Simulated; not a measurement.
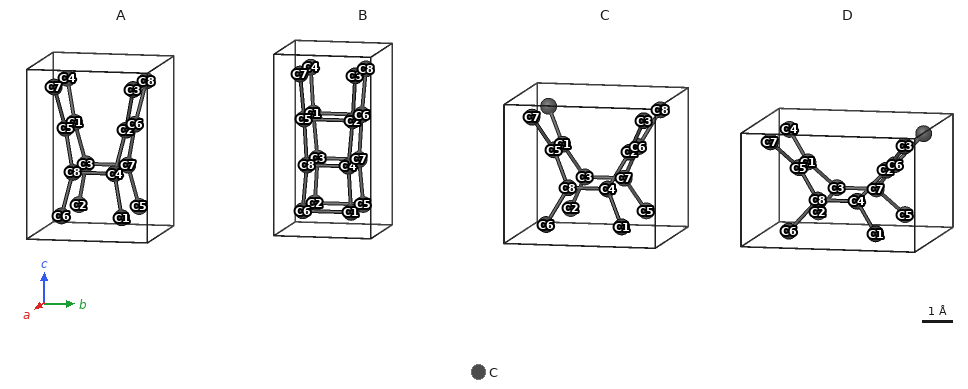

4 geometries from one relaxation of crystalline C (a generated structure, set up in I4_1/amd) (coarse preliminary run), in shuffled order. The picture is a ball-and-stick view of the conventional cell (2 times the calculation's cell), seen slightly off an axis. Lengths and directions refer to the drawn axes.

The calculation used DFT PBE, scalar-relativistic, plane waves, PAW. Settings: plane-wave cutoff 420 eV; k-point mesh 8 × 8 × 8; occupations gaussian; smearing width 0.1 eV; no spin polarisation; cell and atoms relaxed; force threshold 0.04 eV/Å; at most 70 steps.

> Order the frames from highest to lowest energy.

B, A, C, D. They are steps 0, 5, 16, 27, at +2815 meV per atom, +1548 meV per atom, +324 meV per atom relative to the last. The largest moves relative to the cell, 0.60 Å, are those of 8 atoms (C1, C2, C3, C4 and others). C8 goes along +b. Cell: a = b 3.317 → 5.952 Å (+79.5 %), c 6.136 → 3.836 Å (−37.5 %). Volume +101.3 %. Some distances before and after: C1–C5 1.891 → 4.600 Å, C1–C6 1.658 → 2.976 Å, C1–C5 (another image) 1.426 → 1.352 Å, C1–C3 1.543 → 1.496 Å. Near contacts open: C1–C6 (1.66 → 2.98 Å), C2–C5 (1.66 → 2.98 Å), C3–C8 (1.66 → 2.98 Å), C4–C7 (1.66 → 2.98 Å). Among the angles between lasting bonds that change: C7–C6–C8 171.3° → 114.3°, C2–C6–C7 94.3° → 122.9°. The space group stays I4_1/amd (No. 141). The energy falls by 2815 meV per atom in 23 accepted moves (27 points after the start). The largest force component goes from 0.62 to 0.018 eV/Å. The pressure goes from 191.97 to −0.10 GPa. At 4 points the geometry stayed and the basis and grid were re-selected for the new cell (energy shift of 396 meV per atom at most each time).

Time and hardware: the PBE cell relaxation behind this (8 atoms in its input) took 1.7 min (wall time) on one thread of Arm Neoverse V2, with a peak memory of 0.37 GiB. Command: `dft run input.yaml --threads 1 --pin off --max-ram 2560MiB --backend cpu --events-out ev --progress --plain --runs-dir out`. The host was shared, so the time is rough. The program was a development build.
